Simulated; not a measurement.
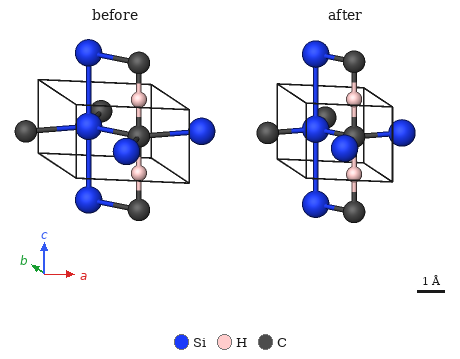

The structure of a crystal of SiHC (a generated structure, set up in P-6m2) (coarse preliminary run) before (left) and after (right) a relaxation, at one scale.

The picture is a ball-and-stick view of the cell of the calculation, seen slightly off an axis.

Method: DFT PBE, scalar-relativistic, plane waves, PAW.

The input:
```yaml
crystal:
  lattice:
    - [4.26840534, 0.0, 0.0]
    - [-2.13420267, 3.69654746, 0.0]
    - [0.0, 0.0, 2.80196559]
  atoms:
    - { symbol: Si, position: [0.33333333, 0.66666667, 0.5] }
    - { symbol: H, position: [0.66666667, 0.33333333, 0.0] }
    - { symbol: C, position: [0.66666667, 0.33333333, 0.5] }
basis:
  ecutwfc: 420
kpoints:
  mp_grid: { grid: [6, 6, 6] }
hamiltonian:
  xc: pbe
scf:
  occupations: { method: gaussian, width: 0.1 }
  lower_state_search: "off"
output:
  forces: true
  stress: true
  eigenvalues: true
relax:
  adjacent_minimum: "off"
  f_tol: 0.04
  max_steps: 70
  cell: { stress_tol: 0.4 }
```

Run as
```bash
dft run input.yaml --threads 1 --pin off --max-ram 2560MiB --backend cpu --events-out ev --progress --plain --runs-dir out
```

**Describe what moved and what it gained.**

No atom moves by more than 0.005 Å relative to the cell. The volume changes by −40.4 %, with a = b 4.268 → 3.260 Å (−23.6 %), c 2.802 → 2.862 Å (+2.2 %). Near-neighbour distances that change, for instance: Si1–C3 2.464 → 1.882 Å, Si1–Si1 2.802 → 2.862 Å, H2–C3 1.401 → 1.431 Å. The space group stays P-6m2 (No. 187). Over 11 accepted moves (14 points after the start) the energy falls by 801 meV per atom. All forces vanish by symmetry, so only the cell relaxes. Pressure: −21.23 GPa at the start and 0.00 GPa at the end. The line search rejected the trial step at point 10 of the run, counted from 0. At 2 points the geometry stayed and the basis and grid were re-selected for the new cell (energy shift of 1.4 meV per atom at most each time). The run took 30 s on 1 thread of Intel(R) Xeon(R) Processor @ 2.70GHz, on a shared host, peak memory 0.33 GiB.

Limits of the set-up: the k-point mesh may be coarse for a cell with partly filled bands.
